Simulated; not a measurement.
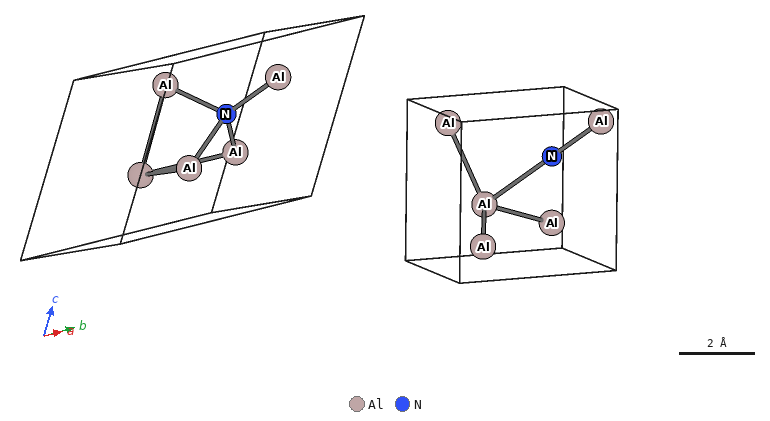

Two geometries of a crystal of Al5N (a generated structure, set up in R3m) (coarse preliminary run), drawn at one scale. One is the start of a relaxation, the other its converged end. Style: ball-and-stick. Shown: the cell of the calculation, slightly off an axis.

Computed with an electronic-structure code, DFT PBE, scalar-relativistic, plane waves, PAW. Set-up: plane-wave cutoff 420 eV; k-point mesh 6 × 6 × 6; occupations gaussian; smearing width 0.1 eV; no spin polarisation; cell and atoms relaxed; force threshold 0.04 eV/Å; at most 70 steps.

> Which geometry has the lower energy?

The left one is the relaxed one. The largest move relative to the cell is that of an Al atom, 2.18 Å along [−1 −1 −1]. By element the largest moves are Al 2.18 Å, N 1.15 Å. Cell: a = b = c 4.403 → 5.294 Å (+20.2 %), α 87.9° → 61.9°, β 87.9° → 61.9°, γ 87.9° → 61.9°. Volume +28.4 %. Among the contacts that change: Al–Al 1.741 → 5.706 Å, Al–N 3.194 → 1.944 Å, Al–N 2.506 → 3.190 Å, Al–Al 2.007 → 2.679 Å. New near contacts form: Al–N (3.19 → 1.94 Å). Near contacts open: Al–Al (1.74 → 5.71 Å). Bond angles that change, for instance: Al–Al–Al 117.7° → 63.6°, Al–Al–Al 125.8° → 177.9°, Al–Al–Al 84.9° → 118.1°. The space group stays R3m (No. 160). After 24 accepted moves (28 points after the start) the energy has fallen by 3955 meV per atom. Largest force component: 38 eV/Å at the start, 0.0034 eV/Å at the end. Pressure: 87.16 GPa at the start and 0.01 GPa at the end. The line search rejected the trial step at point 19 of the run, counted from 0. At 3 points the geometry stayed and the basis and grid were re-selected for the new cell (energy shift of 138 meV per atom at most each time).

Timing: the PBE cell relaxation behind this (6 atoms in its input) took 2.6 min on one thread of Intel Xeon at 2.7 GHz, with a peak memory of 0.39 GiB. Command: `dft run input.yaml --threads 1 --pin off --max-ram 2560MiB --backend cpu --events-out ev --progress --plain --runs-dir out`. The host was shared, so the time is rough. The program was a development build.
